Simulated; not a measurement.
# Run report: CsI, band-structure calculation

CsI (Fm-3m, 2 atoms in the cell), computed with DFT, PBE, all-electron LAPW, scalar-relativistic, no spin polarisation.

Figures and captions count atoms from 1; the log counts them from 0 in places.

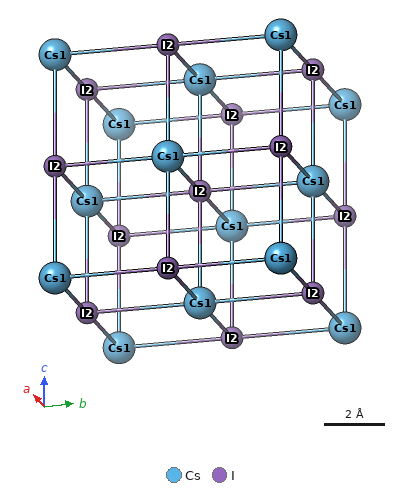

**Figure 1.** The input geometry (ball-and-stick view of the cell 4 times as large as that of the calculation, set on its symmetry axes, seen at an oblique angle; atoms are numbered from 1 in the order of the input).

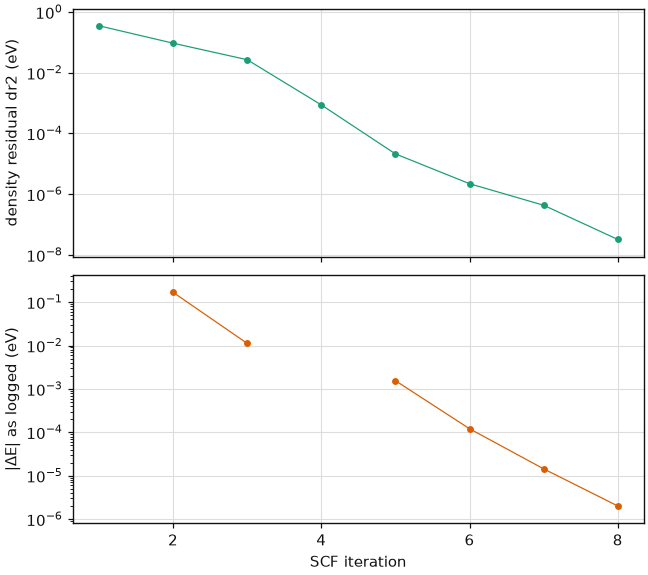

**Figure 2.** Convergence of the self-consistent field: density residual dr2 and size of the energy change against the SCF iteration. The residual falls at every step.

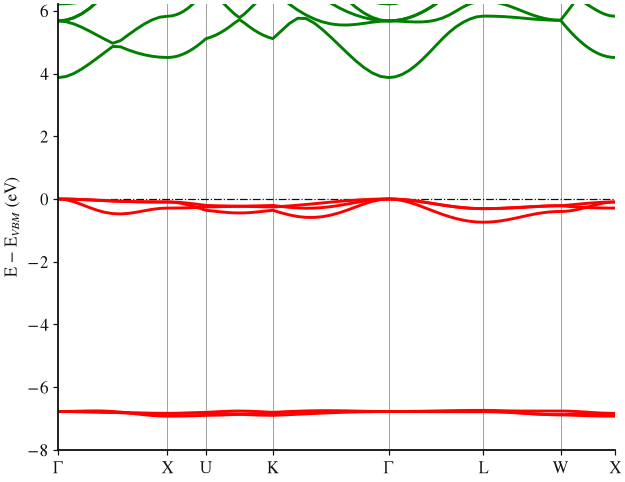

**Figure 3.** Band structure along Γ–X–U–K–Γ–L–W–X, with energies from the valence-band top. There is a gap of 3.87 eV on this path, direct, at Γ.

The input and output of the run follow.

The input
```yaml
crystal:
  lattice:
    - [0.0, 3.9273071557, 3.9273071557]
    - [3.9273071557, 0.0, 3.9273071557]
    - [3.9273071557, 3.9273071557, 0.0]
  atoms:
    - { symbol: Cs, position: [0.0, 0.0, 0.0] }
    - { symbol: I, position: [0.5, 0.5, 0.5] }
kpoints:
  mp_grid: { grid: [7, 7, 7] }
  band_path:
    path:
      - [0.0, 0.0, 0.0]
      - [0.5, 0.0, 0.5]
      - [0.625, 0.25, 0.625]
      - [0.375, 0.375, 0.75]
      - [0.0, 0.0, 0.0]
      - [0.5, 0.5, 0.5]
      - [0.5, 0.25, 0.75]
      - [0.5, 0.0, 0.5]
    npoints: 14
scf:
  occupations: { method: fermi_dirac, width: 0.02 }
hamiltonian:
  xc: pbe
  pseudopotentials: { kind: all_electron, lapw: { basis_error: 0.0005 } }
output:
  forces: true
  stress: true
  eigenvalues: true
  populations: true
```

Launch command:
```bash
dft run input.yaml --threads 2 --pin off --max-ram 5120MiB --backend cpu --events-out ev --progress --plain --runs-dir out
```

Output
```
Cs: projections on atomic orbitals take those of the free atom 1s2 2s2 2p6 3s2 3p6 3d10 4s2 4p6 4d10 5s2 5p6 6s1, of charge +0.00 (hamiltonian.pseudopotentials.projection_atoms)
I: projections on atomic orbitals take those of the free atom 1s2 2s2 2p6 3s2 3p6 3d10 4s2 4p6 4d10 5s2 5p5, of charge +0.00 (hamiltonian.pseudopotentials.projection_atoms)
LAPW: plane waves up to 5.125 Å⁻¹, error target 5.0e-4 eV per atom; small_component_spin mean_spin; I in spheres of 1.959 Å, 25 of its electrons in bands, Dirac shells []; Cs in spheres of 1.969 Å, 25 of its electrons in bands, Dirac shells [] (how accurate: hamiltonian.pseudopotentials.lapw.basis_error, Limitations)
Engine: dft, aarch64-unknown-linux-gnu
Pseudopotentials: kind: all_electron
Pseudopotential: Cs, LAPW, valence charge 25, lapw/all_electron/scalar/gaussian/Cs, Koelling and Harmon's equation, gaussian nucleus
Pseudopotential: I, LAPW, valence charge 25, lapw/all_electron/scalar/gaussian/I, Koelling and Harmon's equation, gaussian nucleus
Functional definition: PBE
  parameter kappa = 0.804
  parameter beta = 0.06672455060314922
  exchange = pbe_x(kappa = kappa, mu = beta*pi^2/3)
  correlation = pbe_c(beta = beta)
Crystal: 2 atoms, lattice volume = 121.148 Å³
Basis set: ecut = 100.07272273666261 eV, 283 PW (Γ), exchange–correlation at level 2
Bands: 30, of which v1, the nominal top of the filled ones, is band 25 counted from 1 (24 counted from 0)
Symmetry: 48 space group operations
Space group: Fm-3m (ITA 225), of the structure as read, at distance tolerance 4.9e-5 Å
k-points: 20 of 343
Non-local potential: Cs, projectors of the file, none
Non-local potential: I, projectors of the file, none
Initial density: superposition of atomic densities (chi_scale 0.1, normalization cell, long waves kept (reshape's long-wave potential 0.00 eV rms))
Initial wavefunctions: plane waves of lowest kinetic energy (no species holds an atomic orbital)
Functional: x = pbe(κ = 0.804, μ = 0.2195149727645171), c = pbe(β = 0.06672455060314922)
iter 1 solved again at ethr=7.02e-4 eV; its pass at ethr=1.00e-1 eV (dr2=3.51e-1 eV) is discarded
SCF iter   1: F=—  HF=-405530.721350 eV  |F-HF|=—  |Δ(HF+E_count)|=         —  Δρ=8.95e-3  dr2=3.51e-1  ethr=7.02e-4  ⟨swp⟩=2.6  Hψ=3515  notcnv=0
preconditioner: auto → Resta (q_TF=auto, 2.354 Å⁻¹)  ε∞=2.3  [insulator: Δε(μ)=4.261 eV  Ē_g=11.072 eV  σ=0.020 eV  W_gap=1.00  n_scr=26 (ndim 8)  ℏωp=12.6 eV  f_vac=0.283  D(μ)=0.00/eV (n_scr^D=0)  ε∞_Penn≈2.3]
SCF iter   2: F=—  HF=-405530.552976 eV  |F-HF|=—  |Δ(HF+E_count)|=   1.68e-1  Δρ=4.51e-3  dr2=9.38e-2  ethr=7.01e-4  ⟨swp⟩=2.1  Hψ=2039  notcnv=0
SCF iter   3: F=—  HF=-405530.564143 eV  |F-HF|=—  |Δ(HF+E_count)|=   1.12e-2  Δρ=2.37e-3  dr2=2.68e-2  ethr=1.88e-4  ⟨swp⟩=2.8  Hψ=2069  notcnv=0
iter 4 solved again at ethr=1.74e-6 eV; its pass at ethr=5.36e-5 eV (dr2=8.70e-4 eV) is discarded
SCF iter   4: F=—  HF=-405530.578427 eV  |F-HF|=—  |Δ(HF+E_count)|=         —  Δρ=4.76e-4  dr2=8.71e-4  ethr=1.74e-6  ⟨swp⟩=2.0  Hψ=3323  notcnv=0
the basis was enlarged: its passes take 137.7 KiB over the memory plan, 2 of 2 planned eigensolver slots
SCF iter   5: F=—  HF=-405530.579977 eV  |F-HF|=—  |Δ(HF+E_count)|=   1.55e-3  Δρ=1.08e-4  dr2=2.12e-5  ethr=1.74e-6  ⟨swp⟩=3.0  Hψ=2148  notcnv=0  defer=1
SCF iter   6: F=—  HF=-405530.580097 eV  |F-HF|=—  |Δ(HF+E_count)|=   1.21e-4  Δρ=2.83e-5  dr2=2.21e-6  ethr=4.25e-8  ⟨swp⟩=3.0  Hψ=2114  notcnv=0
SCF iter   7: F=—  HF=-405530.580112 eV  |F-HF|=—  |Δ(HF+E_count)|=   1.44e-5  Δρ=1.10e-5  dr2=4.31e-7  ethr=4.42e-9  ⟨swp⟩=3.0  Hψ=2058  notcnv=0
SCF iter   8: F=-405530.580114 eV  HF=-405530.580114 eV  |F-HF|=1.11e-7  |Δ(HF+E_count)|=   2.01e-6  Δρ=3.14e-6  dr2=3.23e-8  ethr=8.61e-10  ⟨swp⟩=3.0  Hψ=2060  notcnv=0
SCF 1 converged in 8 iterations: F = -405530.580114 eV  dr2 = 3.23e-8
NSCF: frozen V_eff on 99 k-points
SCF converged after 8 iterations
Free energy (F): -405530.580114 eV
Harris-Foulkes:  -405530.580114 eV  (|F-HF|=1.11e-7)
Internal energy: -405530.580114 eV  (E = F + TS)
E sigma→0 (E₀):  -405530.580114 eV
Fermi energy:    5.187722 eV
--- Per-component energies (eV) ---
  E_band       = -3028.425869
  E_kinetic    = 430197.327228
  E_xc         = -10182.327676
  E_electrostatic = -825545.579666  (all electrons and nuclei)
  E_smearing   = -0.000000  (= −TS)
  E_closure    = 0.000000  (closes the sum)
  E_atoms      = -405525.091687  (free atoms, spherical and without spin; not in F)
  Σ components = -405530.580114   (vs F -405530.580114, Δ=0.00e0)
  Basis errors (estimates in eV, not in F): energy 2.1e-4 per atom: plane waves 1.9e-4 (9.9e-5 summed), levels above the bands 3.5e-95, relativity 8.7e-9, radial functions 2.3e-5, core shells 2.1e-7; eigenvalues (radial functions only) 1.9e-6; not estimated: angular momenta, meshes, grids; target (lapw.basis_error) 5.0e-4; muffin-tin radii I 1.959 Å, Cs 1.969 Å
--- Forces (eV/Å), atoms counted from 1 ---
  atom   1  Cs     0.00000000     0.00000000    -0.00000000
  atom   2  I      0.00000000     0.00000000     0.00000000
  max |Σ_I F_I| component: 8.46e-31 eV/Å
--- Stress (GPa, compression-positive) ---
        0.004234       0.000000      -0.000000
        0.000000       0.004234       0.000000
       -0.000000       0.000000       0.004234
  P = ⅓ Tr σ = 0.0042 GPa (0.042 kbar)
--- Band table (eV; the first three rows and the last of 20) ---
  k-point 0: bands = ["-169.5192", "-150.6799", "-150.6799", "-150.6799", "-116.5101", "-116.5101", "-116.5101", "-64.2040", "-64.2040", "-64.2040", "-64.2024", "-64.2024", "-39.3049", "-39.3049", "-39.3032", "-39.3032", "-39.3032", "-16.7466", "-6.9403", "-3.5440", "-3.5440", "-3.5440", "3.2322", "3.2322", "3.2322", "7.1018", "8.9090", "8.9090", "8.9090", "9.4497"]
  k-point 1: bands = ["-169.5192", "-150.6799", "-150.6799", "-150.6799", "-116.5101", "-116.5101", "-116.5101", "-64.2040", "-64.2040", "-64.2040", "-64.2024", "-64.2024", "-39.3049", "-39.3049", "-39.3032", "-39.3032", "-39.3032", "-16.7453", "-6.9469", "-3.5446", "-3.5446", "-3.5370", "3.0603", "3.1695", "3.1695", "7.4889", "8.8751", "9.0923", "9.0923", "9.7127"]
  k-point 2: bands = ["-169.5192", "-150.6799", "-150.6799", "-150.6799", "-116.5101", "-116.5101", "-116.5101", "-64.2040", "-64.2040", "-64.2040", "-64.2024", "-64.2024", "-39.3049", "-39.3049", "-39.3032", "-39.3032", "-39.3032", "-16.7425", "-6.9618", "-3.5461", "-3.5461", "-3.5214", "2.7382", "3.0372", "3.0372", "8.3500", "9.0046", "9.6148", "9.6148", "10.4177"]
  k-point 19: bands = ["-169.5192", "-150.6799", "-150.6799", "-150.6799", "-116.5101", "-116.5101", "-116.5101", "-64.2040", "-64.2040", "-64.2040", "-64.2024", "-64.2024", "-39.3049", "-39.3049", "-39.3032", "-39.3032", "-39.3032", "-16.7381", "-6.9332", "-3.6529", "-3.6207", "-3.5330", "2.8169", "3.0009", "3.0116", "8.7038", "9.2630", "9.9607", "10.0334", "11.2307"]
--- Löwdin populations: 2 sites ---
  site symbol       q [e]
     0     Cs     54.2490
     1      I     53.6914
  spilling = 0.000552 (of n_electrons = 108.000000)
```

Summary

```tsv
quantity	value
outcome	converged
space group (tolerance 0.01 Å)	Fm-3m (225)
electrons in bands (core shells apart)	50
free energy	−405530.5801 eV
Fermi energy	5.188 eV
gap on the k-point mesh	3.87 eV
pressure	0.00 GPa
largest force (length of the vector)	under 0.001 eV/Å
hardware	2 threads of Arm Neoverse N1, 24 GiB of memory available, shared host
wall time	11 s (CPU time 22 s)
peak memory	0.28 GiB
```

Notes

Spin-orbit coupling is left out, which matters for I.
